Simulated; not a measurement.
Input

```
crystal:
  lattice:
    - [6.409625, 0.0, 0.0]
    - [-3.2048125, 5.5508980787, 0.0]
    - [0.0, 0.0, 10.024]
  atoms:
    - { symbol: Al, position: [0.1666666667, 0.3333333333, 0.0] }
    - { symbol: In, position: [0.1666666667, 0.3333333333, 0.5] }
    - { symbol: Al, position: [0.1666666667, 0.8333333333, 0.0] }
    - { symbol: Al, position: [0.1666666667, 0.8333333333, 0.5] }
    - { symbol: Al, position: [0.6666666667, 0.3333333333, 0.0] }
    - { symbol: Al, position: [0.6666666667, 0.3333333333, 0.5] }
    - { symbol: Al, position: [0.6666666667, 0.8333333333, 0.0] }
    - { symbol: Al, position: [0.6666666667, 0.8333333333, 0.5] }
    - { symbol: Al, position: [0.3333333333, 0.1666666667, 0.25] }
    - { symbol: Al, position: [0.3333333333, 0.1666666667, 0.75] }
    - { symbol: Al, position: [0.3333333333, 0.6666666667, 0.25] }
    - { symbol: Al, position: [0.3333333333, 0.6666666667, 0.75] }
    - { symbol: Al, position: [0.8333333333, 0.1666666667, 0.25] }
    - { symbol: Al, position: [0.8333333333, 0.1666666667, 0.75] }
    - { symbol: In, position: [0.8333333333, 0.6666666667, 0.25] }
    - { symbol: In, position: [0.8333333333, 0.6666666667, 0.75] }
    - { symbol: "N", position: [0.1666666667, 0.3333333333, 0.1915] }
    - { symbol: "N", position: [0.1666666667, 0.3333333333, 0.6915] }
    - { symbol: "N", position: [0.1666666667, 0.8333333333, 0.1915] }
    - { symbol: "N", position: [0.1666666667, 0.8333333333, 0.6915] }
    - { symbol: "N", position: [0.6666666667, 0.3333333333, 0.1915] }
    - { symbol: "N", position: [0.6666666667, 0.3333333333, 0.6915] }
    - { symbol: "N", position: [0.6666666667, 0.8333333333, 0.1915] }
    - { symbol: "N", position: [0.6666666667, 0.8333333333, 0.6915] }
    - { symbol: "N", position: [0.3333333333, 0.1666666667, 0.4415] }
    - { symbol: "N", position: [0.3333333333, 0.1666666667, 0.9415] }
    - { symbol: "N", position: [0.3333333333, 0.6666666667, 0.4415] }
    - { symbol: "N", position: [0.3333333333, 0.6666666667, 0.9415] }
    - { symbol: "N", position: [0.8333333333, 0.1666666667, 0.4415] }
    - { symbol: "N", position: [0.8333333333, 0.1666666667, 0.9415] }
    - { symbol: "N", position: [0.8333333333, 0.6666666667, 0.4415] }
    - { symbol: "N", position: [0.8333333333, 0.6666666667, 0.9415] }
scf:
  occupations: { method: fixed }
output:
  forces: true
  stress: true
  eigenvalues: true
  write_density: true
  write_potential: true
  elf: true
  volumetric_format: npy
hamiltonian:
  xc: pbe
basis:
  ecutwfc: 560
kpoints:
  mp_grid: { grid: [3, 3, 2] }
relax:
  f_tol: 0.005
  max_steps: 80
  cell: { stress_tol: 0.1 }
```

Command:

```sh
dft run input.yaml --threads 16 --pin off --max-ram 28672MiB --backend cpu --events-out ev --progress --plain --runs-dir out
```

Below, planes, directions and counts refer to the conventional cell (a = 6.42 Å, b = 6.42 Å, c = 10.36 Å, α = 90.00°, β = 90.00°, γ = 120.00°).

The fields are those of the run's last geometry, not of the input's.

Space group P3m1; a generated structure, not necessarily the stable one.

The calculation used DFT PBE, scalar-relativistic, plane waves, PAW.

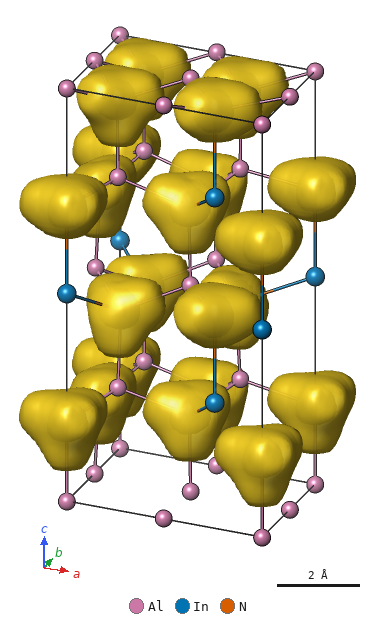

Al13In3N16. Isosurface of the electron localisation function at 0.75 (yellow), seen slightly off an axis. Core shells and regions of very low density are left out. Sticks mark near contacts.

Core electrons are frozen (PAW), and the valence fields are smoothed inside the atomic spheres.

> What do the ELF domains correspond to?

The ELF exceeds this value in 16 regions on N in which the atom's valence shell and bonds are merged, counted in one cell of 32 atoms. Any copies at cell faces, edges or corners count once.

Values along the shortest contacts:
Al–N (1.88 Å): the ELF peaks at about 0.90 between the atoms: a shared but strongly polarised pair. In–N (2.12 Å): the ELF peaks at about 0.80 in the valence shell of N, 0.7 Å from its nucleus, and is about 0.25 at the midpoint: no shared electron pair shows on this line.

Timing: the PBE cell relaxation behind this (32 atoms in its input) took 48 s on 16 threads of Arm Neoverse N1, with a peak memory of 1.9 GiB. The host was shared with other jobs. The program was a development build.
